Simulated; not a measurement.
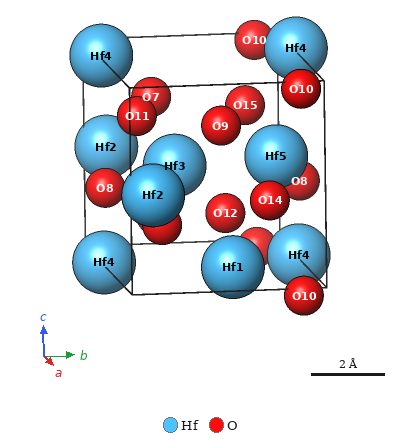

**Figure 1.** The structure as given in the input (spheres-only view of the cell of the calculation, seen slightly off an axis; atoms are numbered from 1 in the order of the input). An atom can appear more than once, as a periodic image.

**Run report: HfO$_{2}$, single-point calculation**

System: HfO$_{2}$ (disordered cell, 15 atoms in the cell).
Method: DFT PBE, scalar-relativistic, plane waves, PAW, no spin polarisation.

It belongs to a series of runs on one base structure; here: last frame at 3000 K on a finer mesh. Figures and captions count atoms from 1; the log counts them from 0 in places.

The input
```yaml
crystal:
  lattice:
    - [5.858683, 0.12881, -0.176391]
    - [0.12881, 5.414742, -0.017983]
    - [-0.176391, -0.017983, 5.758233]
  atoms:
    - { symbol: Hf, position: [0.8411718855, 0.5568399742, 0.0774109769] }
    - { symbol: Hf, position: [0.9838639907, 0.118057744, 0.4731627557] }
    - { symbol: Hf, position: [0.4056893061, 0.3675793214, 0.471906304] }
    - { symbol: Hf, position: [0.2905772889, 0.0258018796, 0.9883868084] }
    - { symbol: Hf, position: [0.5868845251, 0.8473324511, 0.5433679192] }
    - { symbol: O, position: [0.1228223855, 0.3337642781, 0.1675334115] }
    - { symbol: O, position: [0.2150260834, 0.2968727559, 0.7614716902] }
    - { symbol: O, position: [0.3252968634, 0.0288417709, 0.3573371058] }
    - { symbol: O, position: [0.7148429248, 0.5355761363, 0.7324074031] }
    - { symbol: O, position: [0.9715052928, 0.8881889489, 0.9588678609] }
    - { symbol: O, position: [0.5327612093, 0.146790143, 0.7490260885] }
    - { symbol: O, position: [0.5155369377, 0.5986996496, 0.2604006205] }
    - { symbol: O, position: [0.7403191927, 0.2200254792, 0.2685480097] }
    - { symbol: O, position: [0.9083191677, 0.7349609866, 0.4096411856] }
    - { symbol: O, position: [0.3185361002, 0.7538613917, 0.7299128645] }
basis:
  ecutwfc: 420
kpoints:
  mp_grid: { grid: [3, 4, 4] }
hamiltonian:
  xc: pbe
scf:
  occupations: { method: fermi_dirac, width: 0.2585 }
output:
  forces: true
  stress: true
  eigenvalues: true
  populations: true
  write_density: true
  write_potential: true
  elf: true
  volumetric_format: npy
```

Hardware: 2 threads of Intel Xeon @ 2.70GHz, 189 GiB of memory available, shared host.

Command:
```bash
dft run input.yaml --threads 2 --pin off --max-ram 5120MiB --backend cpu --events-out ev --progress --plain --runs-dir out
```

Log
```
band count auto-derived: 119 (N_el = 190.0; filled up to band 95; 114 by the electrons, moments and atoms)
Engine: dft, x86_64-unknown-linux-gnu
Pseudopotentials: kind: paw
Pseudopotential: Hf, paw, valence charge 26, recommended cutoff 420 eV (normal), Hf.paw
Pseudopotential: O, paw, valence charge 6, recommended cutoff 420 eV (normal), O.paw
Functional definition: PBE
  parameter kappa = 0.804
  parameter beta = 0.06672455060314922
  exchange = pbe_x(kappa = kappa, mu = beta*pi^2/3)
  correlation = pbe_c(beta = beta)
Crystal: 15 atoms, lattice volume = 182.405 Å³
Basis set: ecut = 420 eV, 3555 PW (Γ), exchange–correlation on 80×80×80 points (8 copies of the dense FFT grid, shifted against one another)
Bands: 119, of which v1, the nominal top of the filled ones, is band 95 counted from 1 (94 counted from 0)
Symmetry: 1 space group operations
Space group: P1 (ITA 1), of the structure as read, at distance tolerance 5.7e-5 Å
k-points: 26 of 48 (time reversal used)
Non-local potential: Hf, projectors of the file, l = 0: 3, l = 1: 2, l = 2: 2, l = 3: 3
Non-local potential: O, projectors of the file, l = 0: 2, l = 1: 2, l = 2: 1
PAW form: soft (Blöchl's): semilocal exchange-correlation on the pseudo side does not see the compensation charge
PAW one-centre angular grid: Hf, 590 points (default); XC on 64 Gauss nodes
PAW one-centre angular grid: O, 110 points (default); XC on 64 Gauss nodes
Initial density: superposition of atomic densities (neutral atoms: chi_scale 0, normalization atom), corrected by the library's trained network
Initial wavefunctions: pseudopotential atomic-orbital guess
Functional: x = pbe(κ = 0.804, μ = 0.2195149727645171), c = pbe(β = 0.06672455060314922)
SCF iter   1: F=—  HF=-84296.099079 eV  |F-HF|=—  |Δ(HF+E_count)|=         —  Δρ=7.38e-3  dr2=8.57e-2  ethr=1.77e-3  ⟨swp⟩=5.0  Hψ=10034  notcnv=0
preconditioner: auto → Resta (q_TF=auto, 2.747 Å⁻¹)  ε∞=5.2  [insulator: Δε(μ)=1.650 eV  Ē_g=17.996 eV  σ=0.259 eV  W_gap=0.92  n_scr=70 (ndim 8)  ℏωp=36.9 eV  f_vac=0.094  D(μ)=0.43/eV (n_scr^D=0)  ε∞_Penn≈5.2]
SCF iter   2: F=—  HF=-84296.086051 eV  |F-HF|=—  |Δ(HF+E_count)|=   1.30e-2  Δρ=3.89e-3  dr2=1.67e-2  ethr=4.51e-5  ⟨swp⟩=2.0  Hψ=5233  notcnv=0
SCF iter   3: F=—  HF=-84296.084912 eV  |F-HF|=—  |Δ(HF+E_count)|=   1.14e-3  Δρ=1.74e-3  dr2=5.12e-3  ethr=8.80e-6  ⟨swp⟩=2.0  Hψ=4914  notcnv=0
SCF iter   4: F=—  HF=-84296.084765 eV  |F-HF|=—  |Δ(HF+E_count)|=   1.47e-4  Δρ=4.61e-4  dr2=3.89e-4  ethr=2.70e-6  ⟨swp⟩=2.0  Hψ=4360  notcnv=0
SCF iter   5: F=—  HF=-84296.084860 eV  |F-HF|=—  |Δ(HF+E_count)|=   9.50e-5  Δρ=2.89e-4  dr2=1.37e-4  ethr=2.05e-7  ⟨swp⟩=2.0  Hψ=5543  notcnv=0
SCF iter   6: F=—  HF=-84296.084851 eV  |F-HF|=—  |Δ(HF+E_count)|=   8.94e-6  Δρ=8.47e-5  dr2=1.24e-5  ethr=7.21e-8  ⟨swp⟩=2.0  Hψ=4961  notcnv=0
SCF iter   7: F=—  HF=-84296.084897 eV  |F-HF|=—  |Δ(HF+E_count)|=   4.56e-5  Δρ=6.16e-5  dr2=6.75e-6  ethr=6.54e-9  ⟨swp⟩=2.0  Hψ=5597  notcnv=0
SCF iter   8: F=—  HF=-84296.084897 eV  |F-HF|=—  |Δ(HF+E_count)|=   1.50e-8  Δρ=1.78e-5  dr2=6.21e-7  ethr=3.55e-9  ⟨swp⟩=2.0  Hψ=5016  notcnv=0
SCF iter   9: F=—  HF=-84296.084897 eV  |F-HF|=—  |Δ(HF+E_count)|=   3.56e-7  Δρ=1.55e-5  dr2=4.17e-7  ethr=3.27e-10  ⟨swp⟩=2.0  Hψ=5140  notcnv=0
SCF iter  10: F=-84296.084897 eV  HF=-84296.084897 eV  |F-HF|=9.52e-9  |Δ(HF+E_count)|=   5.57e-8  Δρ=5.42e-6  dr2=5.90e-8  ethr=5.26e-11  ⟨swp⟩=7.7  Hψ=23015  notcnv=0
SCF 1 converged in 10 iterations: F = -84296.084897 eV  dr2 = 5.90e-8
  greatest PAW one-centre occupation: 0.999 electrons in one spin orbital (limit 2), on the Hf atom at site 0 (counted from 0), in its partial waves of l = 0
```

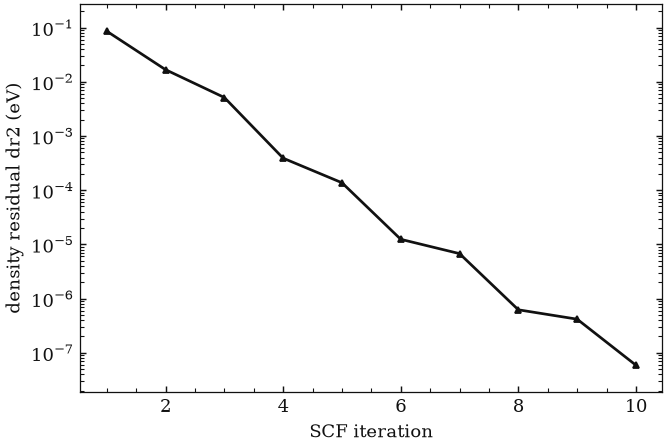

**Figure 2.** Convergence of the self-consistent field: density residual dr2 against the SCF iteration. The residual falls at every step.

```
SCF converged after 10 iterations
Free energy (F): -84296.084897 eV
Harris-Foulkes:  -84296.084897 eV  (|F-HF|=9.52e-9)
Internal energy: -84295.923661 eV  (E = F + TS)
E sigma→0 (E₀):  -84296.004279 eV
Entropy (-TS):   -0.161236 eV (-10.749 meV/atom)
Fermi energy:    15.034483 eV
--- Per-component energies (eV) ---
  E_band       = -197.856320
  E_kinetic    = 3868.869769
  E_local      = -33156.902091  (includes V_loc(G=0)·N_el)
  E_nonlocal   = -5732.970556
  E_hartree    = 15167.457930
  E_xc         = -2239.535166
  E_vxc        = -2274.716979  (∫ρ·V_xc dr)
  E_paw        = -36218.216017  (= ΣΔE_a)
  E_vpaw       = 6762.930338  (= ΣTr[D̂ρ^β])
  E_aug_tail   = 0.024498  (compensation charges beyond the density's cutoff)
  E_ewald      = -25984.652027
  E_smearing   = -0.161236  (= −TS)
  E_closure    = 0.000000  (closes the sum)
  Σ components = -84296.084897   (vs F -84296.084897, Δ=0.00e0)
--- Forces (eV/Å), atoms counted from 1 ---
  atom   1  Hf    -0.12266403     1.21535217    -1.04970549
  atom   2  Hf     2.85333817    -1.92651558     1.17045151
  atom   3  Hf     0.59992585     1.30179127     3.01072916
  atom   4  Hf    -1.27126508    -1.35798683    -2.32525263
  atom   5  Hf     0.50123920    -2.25920635     2.83168656
  atom   6  O     -0.24879648     0.98968976     1.96618328
  atom   7  O     -5.76717799     0.65960186    -2.68372895
  atom   8  O     -0.60085243    -0.93898914    -0.51990596
  atom   9  O     -0.20578214    -0.07181214     0.50448766
  atom  10  O      0.29087300    -0.36427015     0.63502798
  atom  11  O      5.17442886    -2.23651971    -0.68952922
  atom  12  O      0.41036841     2.83796003    -2.29310525
  atom  13  O     -2.87666383    -0.17611904     0.37545180
  atom  14  O      0.69635542     2.54095355    -0.22154626
  atom  15  O      0.56656609    -0.21402174    -0.71135056
  max |Σ_I F_I| component: 1.07e-4 eV/Å
--- Stress (GPa, compression-positive) ---
       20.658200       0.844333       1.762446
        0.844334      17.600625      -6.355116
        1.762446      -6.355116     -10.049174
  P = ⅓ Tr σ = 9.4032 GPa (94.032 kbar)
--- Band table (eV; the first three rows and the last of 26) ---
  k-point 0: bands = ["-48.1653", "-47.6199", "-47.5520", "-47.3231", "-46.8318", "-17.3415", "-17.0276", "-16.9125", "-16.8404", "-16.4725", "-16.4249", "-16.3611", "-16.2411", "-16.2215", "-16.1989", "-16.0960", "-16.0717", "-15.7623", "-15.6705", "-15.5715", "-5.4487", "-4.2507", "-3.7317", "-3.6530", "-3.2100", "-3.1141", "-2.5671", "-2.2256", "-2.1197", "-2.0335", "1.8937", "1.8955", "1.9384", "1.9465", "1.9546", "2.0177", "2.0335", "2.4600", "2.4636", "2.5234", "2.5245", "2.5397", "2.5418", "2.5550", "2.5624", "2.5681", "2.5866", "2.5929", "2.5943", "2.6101", "2.6237", "2.7674", "2.7717", "2.7975", "2.8126", "2.8276", "2.8494", "2.8581", "3.2661", "3.2681", "3.3308", "3.3489", "3.3805", "3.3961", "3.4004", "7.5241", "7.7306", "8.0556", "8.3420", "8.8221", "9.0894", "9.2567", "9.5240", "9.6965", "9.7623", "10.0637", "10.1771", "10.4174", "10.5042", "10.8116", "10.9292", "11.0134", "11.2721", "11.4117", "11.5259", "11.7867", "11.8553", "12.1200", "12.2737", "12.6575", "13.0460", "13.2691", "13.4791", "13.6328", "13.9939", "15.8121", "16.5571", "17.1015", "17.3169", "17.8805", "18.2014", "18.2282", "18.4978", "18.6555", "18.9821", "19.2652", "19.3293", "19.4578", "19.8129", "19.9134", "20.3515", "20.4573", "20.6399", "21.0658", "21.2325", "21.7819", "22.2237", "22.2309", "22.6110"]
  k-point 1: bands = ["-48.1653", "-47.6198", "-47.5520", "-47.3231", "-46.8318", "-17.3483", "-17.0243", "-16.9155", "-16.8342", "-16.4609", "-16.4156", "-16.3648", "-16.2463", "-16.2278", "-16.1981", "-16.1065", "-16.0726", "-15.7596", "-15.6717", "-15.5700", "-5.3369", "-4.3081", "-3.8148", "-3.6421", "-3.2292", "-3.0766", "-2.5583", "-2.2524", "-2.1540", "-2.0009", "1.8937", "1.8950", "1.9386", "1.9462", "1.9547", "2.0178", "2.0332", "2.4591", "2.4633", "2.5231", "2.5247", "2.5387", "2.5413", "2.5553", "2.5624", "2.5678", "2.5860", "2.5925", "2.5956", "2.6098", "2.6228", "2.7674", "2.7716", "2.7969", "2.8161", "2.8279", "2.8501", "2.8589", "3.2660", "3.2684", "3.3288", "3.3479", "3.3811", "3.3958", "3.4008", "7.5999", "7.6648", "8.0822", "8.4770", "8.6765", "8.9123", "9.2609", "9.5869", "9.6936", "9.9127", "10.0850", "10.1602", "10.4294", "10.5476", "10.7252", "11.0291", "11.0976", "11.2420", "11.4432", "11.4830", "11.6866", "11.8743", "11.9803", "12.3302", "12.6861", "12.8324", "13.3333", "13.5064", "13.6357", "13.9722", "15.8929", "16.7221", "17.1887", "17.2891", "17.8170", "18.2229", "18.3048", "18.5215", "18.7091", "18.9035", "18.9885", "19.3787", "19.4997", "19.7669", "20.0517", "20.2188", "20.5530", "20.6860", "21.0311", "21.2694", "21.6704", "21.8654", "22.4444", "22.7294"]
  k-point 2: bands = ["-48.1653", "-47.6198", "-47.5520", "-47.3232", "-46.8318", "-17.3549", "-17.0216", "-16.9177", "-16.8289", "-16.4500", "-16.4002", "-16.3682", "-16.2545", "-16.2321", "-16.2017", "-16.1165", "-16.0743", "-15.7580", "-15.6718", "-15.5680", "-5.2013", "-4.3853", "-3.8899", "-3.6442", "-3.2460", "-3.0364", "-2.5620", "-2.2872", "-2.1569", "-1.9831", "1.8937", "1.8946", "1.9388", "1.9458", "1.9549", "2.0179", "2.0329", "2.4581", "2.4630", "2.5227", "2.5249", "2.5373", "2.5413", "2.5555", "2.5625", "2.5674", "2.5854", "2.5921", "2.5967", "2.6100", "2.6218", "2.7675", "2.7714", "2.7962", "2.8189", "2.8284", "2.8511", "2.8598", "3.2659", "3.2686", "3.3268", "3.3469", "3.3818", "3.3956", "3.4011", "7.5426", "7.7652", "8.0356", "8.5922", "8.6860", "8.8136", "9.2441", "9.5262", "9.6324", "10.0197", "10.1141", "10.3052", "10.4181", "10.6039", "10.7329", "10.8766", "11.0599", "11.2137", "11.4273", "11.5439", "11.7744", "11.8655", "11.9594", "12.2921", "12.4605", "12.8365", "13.4270", "13.5123", "13.6610", "13.9448", "15.9774", "16.9048", "17.0876", "17.3845", "17.6831", "18.2524", "18.2999", "18.6684", "18.7731", "18.8068", "19.0596", "19.0917", "19.5431", "19.8038", "20.2139", "20.2824", "20.5531", "20.6784", "20.8481", "21.4115", "21.5695", "21.7525", "22.2954", "22.6765"]
  k-point 25: bands = ["-48.1651", "-47.6194", "-47.5520", "-47.3231", "-46.8325", "-17.3281", "-17.0331", "-16.8485", "-16.8350", "-16.4738", "-16.4360", "-16.3606", "-16.2428", "-16.2220", "-16.2028", "-16.1130", "-16.0823", "-15.7837", "-15.6857", "-15.5883", "-5.1468", "-4.2444", "-3.9722", "-3.6477", "-3.2580", "-3.0527", "-2.5919", "-2.3246", "-2.1613", "-1.9878", "1.8929", "1.8967", "1.9388", "1.9471", "1.9548", "2.0170", "2.0330", "2.4604", "2.4643", "2.5222", "2.5260", "2.5392", "2.5433", "2.5536", "2.5597", "2.5667", "2.5834", "2.5926", "2.5954", "2.6084", "2.6251", "2.7671", "2.7720", "2.7964", "2.8162", "2.8286", "2.8495", "2.8598", "3.2667", "3.2687", "3.3262", "3.3475", "3.3799", "3.3946", "3.4025", "7.4670", "7.7204", "8.2319", "8.6514", "8.9154", "9.0513", "9.1763", "9.3744", "9.6465", "9.7893", "9.9978", "10.1522", "10.4128", "10.5705", "10.7662", "10.8673", "11.0215", "11.2219", "11.4788", "11.5845", "11.7511", "11.8032", "12.0540", "12.2162", "12.4593", "12.8533", "13.1469", "13.3988", "13.8521", "13.9853", "15.8941", "16.7028", "17.2499", "17.6005", "18.0048", "18.1422", "18.4348", "18.5277", "18.7203", "18.9759", "19.0348", "19.3310", "19.5551", "19.8791", "20.0004", "20.1712", "20.4364", "20.8204", "21.0772", "21.5594", "21.8308", "21.9131", "22.2697", "22.7048"]
--- Löwdin populations: 15 sites ---
  site symbol       q [e]
     0     Hf     24.5093
     1     Hf     24.6728
     2     Hf     24.6869
     3     Hf     24.6112
     4     Hf     24.8403
     5      O      6.6213
     6      O      6.5719
     7      O      6.5674
     8      O      6.6491
     9      O      6.6586
    10      O      6.5737
    11      O      6.6324
    12      O      6.6054
    13      O      6.6476
    14      O      6.6198
  spilling = 0.002802 (of n_electrons = 190.000000)
```

File populations.tsv
```
# site	symbol	l	j	q
# orbitals = lowdin
# n_electrons = 190.000000
# spilling = 0.002802
0	Hf	0_5S	-	1.975025
0	Hf	0_6S	-	0.443624
0	Hf	1_5P	-	5.981284
0	Hf	2_5D	-	2.112981
0	Hf	3_4F	-	13.996396
1	Hf	0_5S	-	1.961010
1	Hf	0_6S	-	0.448628
1	Hf	1_5P	-	5.969133
1	Hf	2_5D	-	2.300114
1	Hf	3_4F	-	13.993889
2	Hf	0_5S	-	1.956618
2	Hf	0_6S	-	0.440830
2	Hf	1_5P	-	5.974766
2	Hf	2_5D	-	2.321520
2	Hf	3_4F	-	13.993142
3	Hf	0_5S	-	1.970370
3	Hf	0_6S	-	0.435434
3	Hf	1_5P	-	5.975025
3	Hf	2_5D	-	2.236008
3	Hf	3_4F	-	13.994367
4	Hf	0_5S	-	1.955141
4	Hf	0_6S	-	0.468399
4	Hf	1_5P	-	5.972688
4	Hf	2_5D	-	2.451794
4	Hf	3_4F	-	13.992306
5	O	0_2S	-	1.716967
5	O	1_2P	-	4.904338
6	O	0_2S	-	1.728652
6	O	1_2P	-	4.843238
7	O	0_2S	-	1.651763
7	O	1_2P	-	4.915638
8	O	0_2S	-	1.738927
8	O	1_2P	-	4.910196
9	O	0_2S	-	1.752462
9	O	1_2P	-	4.906114
10	O	0_2S	-	1.722667
10	O	1_2P	-	4.851031
11	O	0_2S	-	1.695876
11	O	1_2P	-	4.936481
12	O	0_2S	-	1.721493
12	O	1_2P	-	4.883949
13	O	0_2S	-	1.736774
13	O	1_2P	-	4.910809
14	O	0_2S	-	1.749590
14	O	1_2P	-	4.870206
```

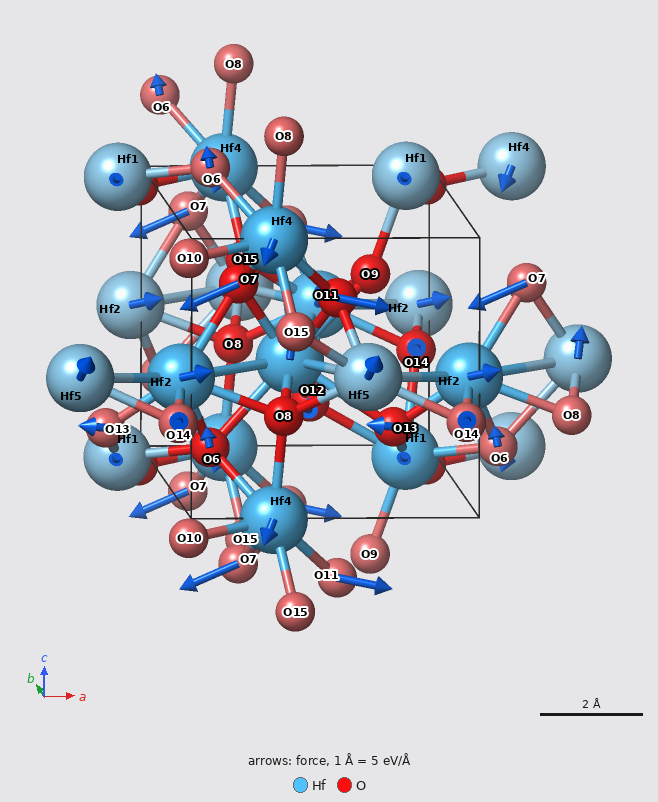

**Figure 3.** Forces on the atoms as blue arrows (ball-and-stick view of the cell of the calculation, seen slightly off an axis; neighbours outside the cell are drawn fainter; atoms are numbered from 1 in the order of the input). The largest act on O7 (6.40 eV/Å); O11 (5.68 eV/Å); O12 (3.67 eV/Å); Hf5 (3.66 eV/Å), among others. The geometry is not a stationary point of this energy.

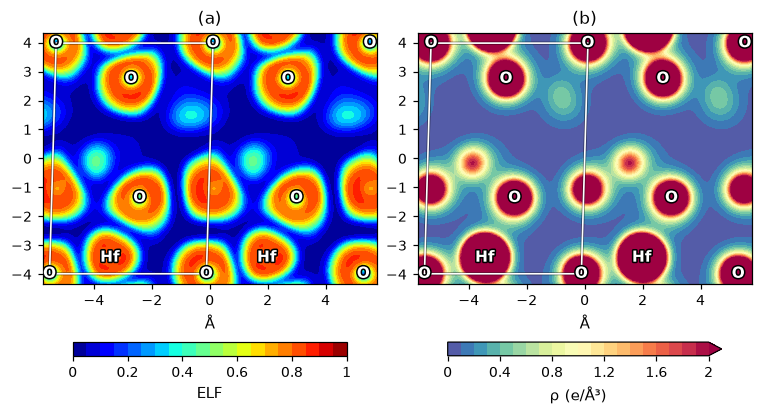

**Figure 4.** (a) electron localisation function; (b) valence pseudo-density on the (101̄) plane of the calculation cell. Away from the nuclei the density in this plane falls to 0.02 e/Å³ at its lowest. The strong features right at Hf lie inside the PAW spheres (semicore, d or f shells) and say nothing about bonding. The plotted fields are those of the smooth pseudo-waves, so they aren't physical inside the PAW spheres.

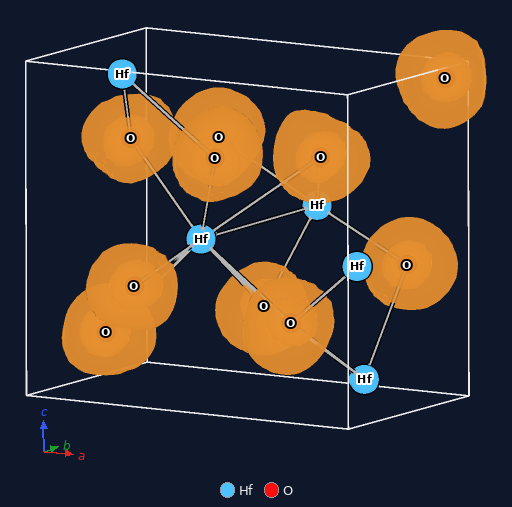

**Figure 5.** Isosurface of the electron localisation function at 0.75 (orange), seen slightly off an axis. Only the valence region is drawn (cores and ρ < 0.01 e/Å³ removed). Sticks mark near contacts. The outline is the calculation cell. Profiles from the grid: Hf–O (1.86 Å): the ELF peaks at about 0.80 in the valence shell of O, 0.6 Å from its nucleus, and drops to about 0.25 between the two atoms. Hf–Hf (2.86 Å): the ELF is about 0.10 at the midpoint.

Results in brief

- outcome: converged
- electrons treated: 190
- free energy: −84296.0849 eV
- Fermi energy: 15.034 eV
- gap on the k-point mesh: 1.60 eV
- pressure: 9.40 GPa
- largest force (length of the vector): 6.395 eV/Å
- wall time: 46 s (CPU time 91 s)
- peak memory: 0.77 GiB

Remarks

Spin–orbit coupling is left out, which matters for Hf.
